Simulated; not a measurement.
**Geometry relaxation of Si$_{2}$C$_{3}$ (part 2 of 2)**

Si$_{2}$C$_{3}$ (P-6m2, 10 atoms in the cell); DFT PBE, scalar-relativistic, plane waves, PAW, no spin polarisation; cutoff 420 eV, 18×18×4 k-mesh, Gaussian smearing of 0.1 eV. The structure was made by a generator, so it may or may not be a known phase.

Geometry of the input (Å; fractional positions):
```
2.7820  0.0000  0.0000
-1.3910  2.4093  0.0000
0.0000  0.0000  13.8633
Si 0.3333  0.6667  0.0000
Si 0.3333  0.6667  0.3509
Si 0.3333  0.6667  0.6491
Si 0.6667  0.3333  0.5000
C  0.3333  0.6667  0.1414
C  0.3333  0.6667  0.8586
C  0.6667  0.3333  0.1780
C  0.6667  0.3333  0.2895
C  0.6667  0.3333  0.7105
C  0.6667  0.3333  0.8220
```

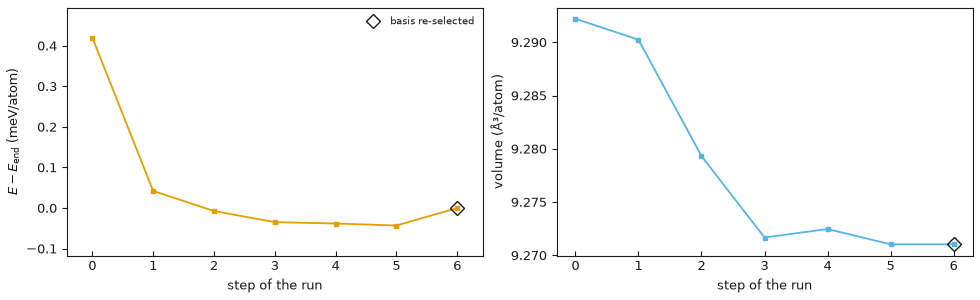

**Figure 1.** Progress of the relaxation, step by step (the first geometry is step 0 here and step 1 in the log).

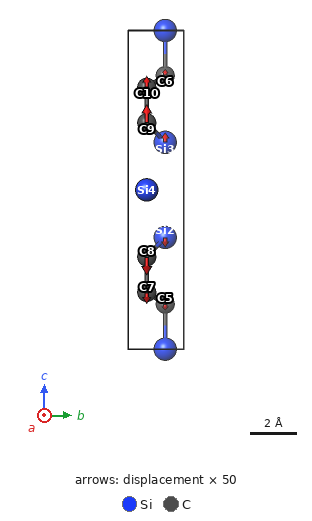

**Figure 2.** The starting structure with the displacements (without the part carried along by the change of the cell) as red arrows, magnified 50 times (ball-and-stick view of the cell of the calculation, along the a axis). The largest moves relative to the cell, 0.016 Å, are those of C8 and C9. Largest moves by element: C 0.016 Å, Si 0.009 Å. The drawn cell changes as follows: a = b 2.782 → 2.774 Å (−0.3 %), c 13.863 → 13.908 Å (+0.3 %); the volume changes by −0.2 %. Distances before and after: C5–C7 1.685 → 1.680 Å. The space group stays P-6m2 (No. 187). The energy falls by 0.5 meV per atom in 5 geometry steps. The largest force component goes from 0.1 to 0.0023 eV/Å. The pressure goes from −0.27 to −0.01 GPa. A last SCF at the same geometry on a re-selected plane-wave basis shifts the energy by +0.0 meV per atom. (Atoms are counted from 1 in the order of the input.)

```
basis re-selected at this cell: Δ(F+E_penalty+E_count) = +4.296e-4 eV, ΔP = -0.006 GPa vs the last step (what re-selecting the basis moved, of the pressure what is left beyond the Pulay correction that the steps carried, after the strain that the cell walked since its last selection, with what the two solves' SCF thresholds leave and, on support functions, any second-order correction that the steps lacked; it is no measure of the basis error at this ecutwfc). This SCF's stress stands 1.55e-2 GPa from its target on what of the cell is left free (relax.cell.stress_tol is 5.00e-2 GPa) and its largest allowed force component is 2.27e-3 eV/Å (relax.f_tol is 1.00e-2 eV/Å): within both
SCF converged after 6 iterations
Free energy (F): -4042.036615 eV
Harris-Foulkes:  -4042.036615 eV  (|F-HF|=4.55e-13)
Internal energy: -4042.024438 eV  (E = F + TS)
E sigma→0 (E₀):  -4042.030527 eV
Entropy (-TS):   -0.012177 eV (-1.218 meV/atom)
Fermi energy:    11.267440 eV
--- Per-component energies (eV) ---
  E_band       = 157.433472
  E_kinetic    = 709.385471
  E_local      = -834.098832  (includes V_loc(G=0)·N_el)
  E_nonlocal   = 261.130423
  E_hartree    = 309.982306
  E_xc         = -514.583238
  E_vxc        = -552.004342  (∫ρ·V_xc dr)
  E_paw        = -2644.073150  (= ΣΔE_a)
  E_vpaw       = -46.943941  (= ΣTr[D̂ρ^β])
  E_aug_tail   = 0.000069  (compensation charges beyond the density's cutoff)
  E_ewald      = -1329.767488
  E_smearing   = -0.012177  (= −TS)
  E_closure    = 0.000000  (closes the sum)
  Σ components = -4042.036615   (vs F -4042.036615, Δ=0.00e0)
--- Forces (eV/Å), atoms counted from 1 ---
  atom   1  Si     0.00000000     0.00000000     0.00000000
  atom   2  Si     0.00000000     0.00000000     0.00040645
  atom   3  Si     0.00000000     0.00000000    -0.00040645
  atom   4  Si     0.00000000    -0.00000000     0.00000000
  atom   5  C     -0.00000000     0.00000000    -0.00226524
  atom   6  C      0.00000000     0.00000000     0.00226524
  atom   7  C     -0.00000000    -0.00000000     0.00039343
  atom   8  C     -0.00000000     0.00000000    -0.00008725
  atom   9  C     -0.00000000     0.00000000     0.00008725
  atom  10  C     -0.00000000    -0.00000000    -0.00039343
  max |Σ_I F_I| component: 1.02e-16 eV/Å
--- Stress (GPa, compression-positive) ---
       -0.015475      -0.000000       0.000000
        0.000000      -0.015475       0.000000
        0.000000       0.000000       0.007766
  P = ⅓ Tr σ = -0.0077 GPa (-0.077 kbar)
--- Band table (eV; the first three rows and the last of 111) ---
  k-point 0: bands = ["-7.1701", "-7.0683", "-4.7513", "-4.2591", "-1.8942", "0.1984", "0.6112", "4.1887", "4.9099", "8.5342", "8.5342", "8.5476", "8.5476", "8.7743", "10.8454", "11.5942", "11.5942", "11.6146", "11.6146", "13.1795", "15.8125", "15.8424", "16.4434", "16.4434", "16.6174", "16.6174", "17.7115", "19.0603", "19.2630", "19.2630"]
  k-point 1: bands = ["-7.1629", "-7.0770", "-4.6955", "-4.3398", "-1.7325", "-0.3998", "1.3208", "3.4015", "5.6961", "8.2592", "8.5346", "8.5346", "8.5477", "8.5477", "11.3355", "11.5973", "11.5973", "11.6121", "11.6121", "12.9356", "15.7971", "15.8505", "16.4510", "16.4510", "16.6096", "16.6096", "17.7285", "19.0691", "19.2697", "19.2697"]
  k-point 2: bands = ["-7.1538", "-7.0875", "-4.5933", "-4.4656", "-1.4800", "-0.8363", "2.0678", "2.5983", "6.3696", "7.6550", "8.5348", "8.5348", "8.5475", "8.5475", "11.6021", "11.6021", "11.6073", "11.6073", "11.9663", "12.4777", "15.7857", "15.8550", "16.4595", "16.4595", "16.6002", "16.6002", "17.7450", "19.0772", "19.2765", "19.2765"]
  k-point 110: bands = ["-2.4081", "-2.4026", "-0.8848", "-0.7051", "0.9518", "0.9897", "2.6972", "2.7613", "3.3312", "3.4082", "4.7132", "4.7957", "4.9586", "5.0161", "5.9117", "5.9982", "7.4443", "7.7544", "8.0736", "9.0901", "9.5102", "10.2164", "11.6992", "12.3286", "15.0371", "15.1697", "16.1405", "17.6226", "17.9673", "19.8615"]
--- Relaxed structure (6 steps of the walk, 6 accepted, 1 SCFs on fresh bases) ---
  F+E_penalty+E_count = -4042.03661550 eV   max|allowed force component| = 2.265e-3 eV/Å   (the final SCF, on the basis selected at the relaxed cell)
  cell:  # Å, volume = 92.7103 Å³
    - [2.774375877365581, 2.878805623489767e-11, 0.0]
    - [-1.3871879387077217, 2.4026799894309394, 0.0]
    - [0.0, 0.0, 13.908069228245024]
  atoms:
    - { symbol: Si, position: [0.3333333333333333, 0.6666666666666667, 4.7608433895454717e-20] }
    - { symbol: Si, position: [0.3333333333333333, 0.6666666666666667, 0.3502461752701645] }
    - { symbol: Si, position: [0.3333333333333333, 0.6666666666666667, 0.6497538247298354] }
    - { symbol: Si, position: [0.6666666666666666, 0.33333333333333337, 0.5] }
    - { symbol: C, position: [0.3333333333333333, 0.6666666666666667, 0.1409806948194741] }
    - { symbol: C, position: [0.3333333333333333, 0.6666666666666667, 0.8590193051805258] }
    - { symbol: C, position: [0.6666666666666666, 0.33333333333333337, 0.17731975483187284] }
    - { symbol: C, position: [0.6666666666666666, 0.33333333333333337, 0.2883367553045771] }
    - { symbol: C, position: [0.6666666666666666, 0.33333333333333337, 0.711663244695423] }
    - { symbol: C, position: [0.6666666666666666, 0.33333333333333337, 0.8226802451681271] }
```

### Trajectory as extended XYZ (Å, eV, eV/Å), 7 frames, from step=1 to step=7
```
10
Lattice="2.7820 0.0000 0.0000 -1.3910 2.4093 0.0000 0.0000 0.0000 13.8633" Properties=species:S:1:pos:R:3:forces:R:3 step=1 energy=-4042.03241 pressure_GPa=-0.27
Si    0.0000    1.6062    0.0000    0.0000   0.0000   0.0000
Si    0.0000    1.6062    4.8643    0.0000   0.0000  -0.0419
Si    0.0000    1.6062    8.9990    0.0000   0.0000   0.0419
Si    1.3910    0.8031    6.9316    0.0000   0.0000   0.0000
C     0.0000    1.6062    1.9601    0.0000   0.0000   0.0408
C     0.0000    1.6062   11.9031    0.0000   0.0000  -0.0408
C     1.3910    0.8031    2.4683    0.0000   0.0000  -0.0423
C     1.3910    0.8031    4.0136    0.0000   0.0000  -0.1048
C     1.3910    0.8031    9.8496    0.0000   0.0000   0.1048
C     1.3910    0.8031   11.3949    0.0000   0.0000   0.0423
10
Lattice="2.7777 0.0000 0.0000 -1.3888 2.4055 0.0000 0.0000 0.0000 13.9037" Properties=species:S:1:pos:R:3:forces:R:3 step=2 energy=-4042.03619 pressure_GPa=-0.22
Si    0.0000    1.6037    0.0000    0.0000   0.0000   0.0000
Si    0.0000    1.6037    4.8661    0.0000   0.0000   0.0209
Si    0.0000    1.6037    9.0376    0.0000   0.0000  -0.0209
Si    1.3888    0.8018    6.9518    0.0000   0.0000   0.0000
C     0.0000    1.6037    1.9590    0.0000   0.0000   0.0409
C     0.0000    1.6037   11.9446    0.0000   0.0000  -0.0409
C     1.3888    0.8018    2.4662    0.0000   0.0000  -0.0304
C     1.3888    0.8018    4.0108    0.0000   0.0000  -0.0237
C     1.3888    0.8018    9.8928    0.0000   0.0000   0.0237
C     1.3888    0.8018   11.4375    0.0000   0.0000   0.0304
10
Lattice="2.7761 0.0000 0.0000 -1.3881 2.4042 0.0000 0.0000 0.0000 13.9030" Properties=species:S:1:pos:R:3:forces:R:3 step=3 energy=-4042.03669 pressure_GPa=-0.02
Si    0.0000    1.6028    0.0000    0.0000   0.0000   0.0000
Si    0.0000    1.6028    4.8655    0.0000   0.0000   0.0263
Si    0.0000    1.6028    9.0374    0.0000   0.0000  -0.0263
Si    1.3881    0.8014    6.9515    0.0000   0.0000   0.0000
C     0.0000    1.6028    1.9592    0.0000   0.0000  -0.0008
C     0.0000    1.6028   11.9438    0.0000   0.0000   0.0008
C     1.3881    0.8014    2.4643    0.0000   0.0000   0.0046
C     1.3881    0.8014    4.0088    0.0000   0.0000  -0.0089
C     1.3881    0.8014    9.8942    0.0000   0.0000   0.0089
C     1.3881    0.8014   11.4387    0.0000   0.0000  -0.0046
10
Lattice="2.7745 0.0000 0.0000 -1.3873 2.4028 0.0000 0.0000 0.0000 13.9074" Properties=species:S:1:pos:R:3:forces:R:3 step=4 energy=-4042.03696 pressure_GPa=0.08
Si    0.0000    1.6019    0.0000    0.0000   0.0000   0.0000
Si    0.0000    1.6019    4.8685    0.0000   0.0000   0.0245
Si    0.0000    1.6019    9.0389    0.0000   0.0000  -0.0245
Si    1.3873    0.8009    6.9537    0.0000   0.0000   0.0000
C     0.0000    1.6019    1.9598    0.0000   0.0000   0.0097
C     0.0000    1.6019   11.9476    0.0000   0.0000  -0.0097
C     1.3873    0.8009    2.4653    0.0000   0.0000   0.0029
C     1.3873    0.8009    4.0100    0.0000   0.0000  -0.0229
C     1.3873    0.8009    9.8974    0.0000   0.0000   0.0229
C     1.3873    0.8009   11.4421    0.0000   0.0000  -0.0029
10
Lattice="2.7745 0.0000 0.0000 -1.3873 2.4028 0.0000 0.0000 0.0000 13.9087" Properties=species:S:1:pos:R:3:forces:R:3 step=5 energy=-4042.03700 pressure_GPa=0.00
Si    0.0000    1.6019    0.0000    0.0000   0.0000   0.0000
Si    0.0000    1.6019    4.8702    0.0000   0.0000   0.0090
Si    0.0000    1.6019    9.0385    0.0000   0.0000  -0.0090
Si    1.3873    0.8009    6.9543    0.0000   0.0000   0.0000
C     0.0000    1.6019    1.9603    0.0000   0.0000   0.0023
C     0.0000    1.6019   11.9484    0.0000   0.0000  -0.0023
C     1.3873    0.8009    2.4656    0.0000   0.0000   0.0080
C     1.3873    0.8009    4.0102    0.0000   0.0000  -0.0101
C     1.3873    0.8009    9.8985    0.0000   0.0000   0.0101
C     1.3873    0.8009   11.4431    0.0000   0.0000  -0.0080
10
Lattice="2.7744 0.0000 0.0000 -1.3872 2.4027 0.0000 0.0000 0.0000 13.9081" Properties=species:S:1:pos:R:3:forces:R:3 step=6 energy=-4042.03705 pressure_GPa=-0.00
Si    0.0000    1.6018    0.0000    0.0000   0.0000   0.0000
Si    0.0000    1.6018    4.8712    0.0000   0.0000   0.0003
Si    0.0000    1.6018    9.0368    0.0000   0.0000  -0.0003
Si    1.3872    0.8009    6.9540    0.0000   0.0000   0.0000
C     0.0000    1.6018    1.9608    0.0000   0.0000  -0.0022
C     0.0000    1.6018   11.9473    0.0000   0.0000   0.0022
C     1.3872    0.8009    2.4662    0.0000   0.0000   0.0006
C     1.3872    0.8009    4.0102    0.0000   0.0000  -0.0002
C     1.3872    0.8009    9.8979    0.0000   0.0000   0.0002
C     1.3872    0.8009   11.4419    0.0000   0.0000  -0.0006
10
Lattice="2.7744 0.0000 0.0000 -1.3872 2.4027 0.0000 0.0000 0.0000 13.9081" Properties=species:S:1:pos:R:3:forces:R:3 step=7 energy=-4042.03661 pressure_GPa=-0.01
Si    0.0000    1.6018    0.0000    0.0000   0.0000   0.0000
Si    0.0000    1.6018    4.8712    0.0000   0.0000   0.0004
Si    0.0000    1.6018    9.0368    0.0000   0.0000  -0.0004
Si    1.3872    0.8009    6.9540    0.0000   0.0000   0.0000
C     0.0000    1.6018    1.9608    0.0000   0.0000  -0.0023
C     0.0000    1.6018   11.9473    0.0000   0.0000   0.0023
C     1.3872    0.8009    2.4662    0.0000   0.0000   0.0004
C     1.3872    0.8009    4.0102    0.0000   0.0000  -0.0001
C     1.3872    0.8009    9.8979    0.0000   0.0000   0.0001
C     1.3872    0.8009   11.4419    0.0000   0.0000  -0.0004
```

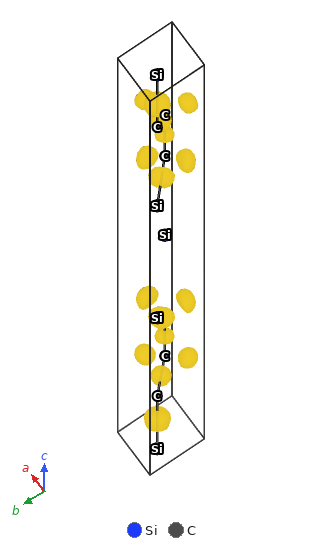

**Figure 3.** Isosurface of the ELF at 0.85 (yellow), seen at an oblique angle. Core shells and regions of very low density are left out. Sticks mark near contacts. The outline is the cell set on symmetry axes. Si–C (1.82 Å): the ELF peaks at about 0.90 between the atoms, which marks a covalent bond. The plotted fields are those of the smooth pseudo-waves, so they aren't physical inside the PAW spheres.

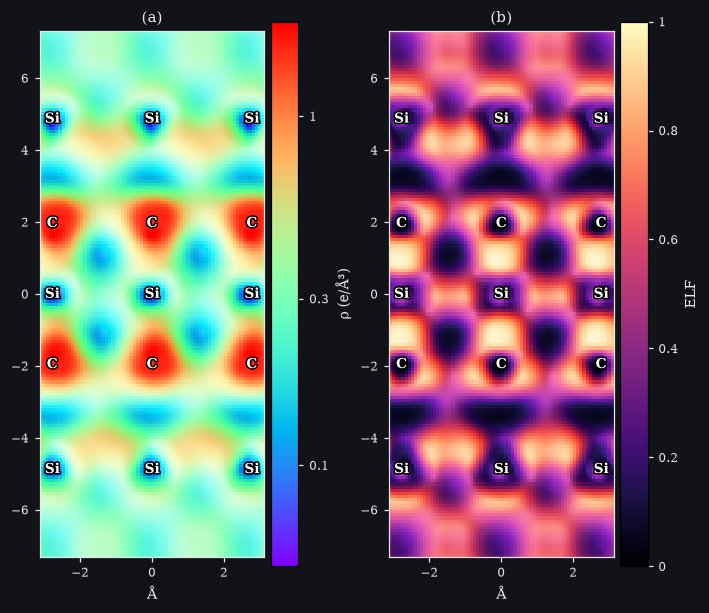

**Figure 4.** (a) valence charge density (pseudo); (b) electron localisation function on the (010) plane of the conventional cell. Atoms in the plane: Si and C. Away from the nuclei the density in this plane falls to 0.11 e/Å³ at its lowest.

### Key numbers

```tsv
quantity	value
outcome	converged
space group (tolerance 0.01 Å)	P-6m2 (187)
electrons treated	40
free energy	−4042.0366 eV
Fermi energy	11.267 eV
gap on the k-point mesh	none (metallic)
pressure	−0.01 GPa
final volume	92.71 Å³
largest force (length of the vector) at the end	0.002 eV/Å
final cell	a = 2.774 Å, b = 2.774 Å, c = 13.908 Å, α = 90.00°, β = 90.00°, γ = 120.00°
wall time	6.1 min
peak memory	0.55 GiB
```

Hardware used: one thread of Intel Xeon at 2.5 GHz (Skylake/Cascade Lake). The host was shared with other jobs. The program was a development build.
